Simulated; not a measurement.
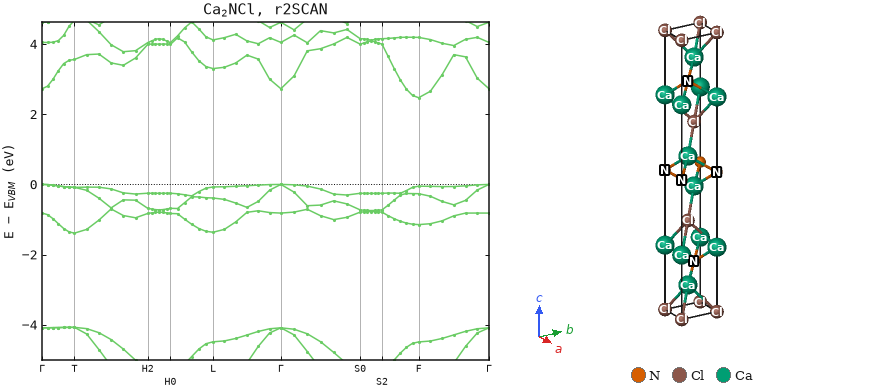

Band structure, beside the structure. Energies are counted from the top of the valence band. The path runs straight from each named point to the next. The path has few k points, so lines between them are rough.

The input:

```
crystal:
  lattice:
    - [1.877068, 3.251171, 0.0]
    - [-1.877068, 3.251171, 0.0]
    - [0.0, -2.167447, 6.725026]
  atoms:
    - { symbol: "N", position: [0.5, 0.5, 0.5] }
    - { symbol: Cl, position: [0.0, 0.0, 0.0] }
    - { symbol: Ca, position: [0.2308, 0.2308, 0.6924] }
    - { symbol: Ca, position: [0.7692, 0.7692, 0.3076] }
  symmetry: { tolerance: 0.0003 }
kpoints:
  mp_grid: { grid: [8, 8, 8], shift: [0, 0, 0] }
  band_path:
    path:
      - [0.0, 0.0, 0.0]
      - [0.0, 0.0, 0.5]
      - [0.31602087, -0.31602087, 0.5]
      - [0.31602087, -0.36795825, 0.18397913]
      - [0.5, 0.0, 0.0]
      - [0.0, 0.0, 0.0]
      - [0.34198956, -0.34198956, 0.0]
      - [0.31602087, -0.34198956, 0.34198956]
      - [0.0, -0.5, 0.5]
      - [0.0, 0.0, 0.0]
    npoints: 6
magnetization:
  spin_polarized: false
scf:
  occupations: { method: fermi_dirac, width: 0.1357 }
  lower_state_search: "off"
  max_iter: 200
hamiltonian:
  pseudopotentials: { kind: paw }
  xc: r2scan
basis:
  ecutwfc: 500
  fft_grid_basis: typed
output:
  forces: true
  stress: true
  eigenvalues: true
  bader: true
  populations: true
  elf: true
  write_potential: true
  volumetric_format: npy
  dos:
    e_range: [-12, 8]
    de: 0.05
    projected: { site_lists: { Ca: [Ca], Cl: [Cl], "N": ["N"] } }
checkpoint:
  read: saved_state
```

**Is there a gap? Give its size, its kind and where the band edges lie.**

A semiconductor. The gap along this path is 2.47 eV, from the valence-band top at Γ to the conduction-band bottom at F; the smallest direct gap, at F, is only slightly larger at 2.52 eV.

**How many bands meet at the valence-band top?**

Two bands meet at the valence-band top at Γ: it is doubly degenerate (spin aside).

The structure was built from a prototype or by substitution, so it need not be a known phase. The atoms aren't at rest in this cell (largest force 0.9 eV/Å), so the relaxed material can differ. The cell is at −5 GPa in this functional.

Cost: the run behind this (4 atoms in its input) took 35 s on one thread (processor not recorded). The program was a development build.
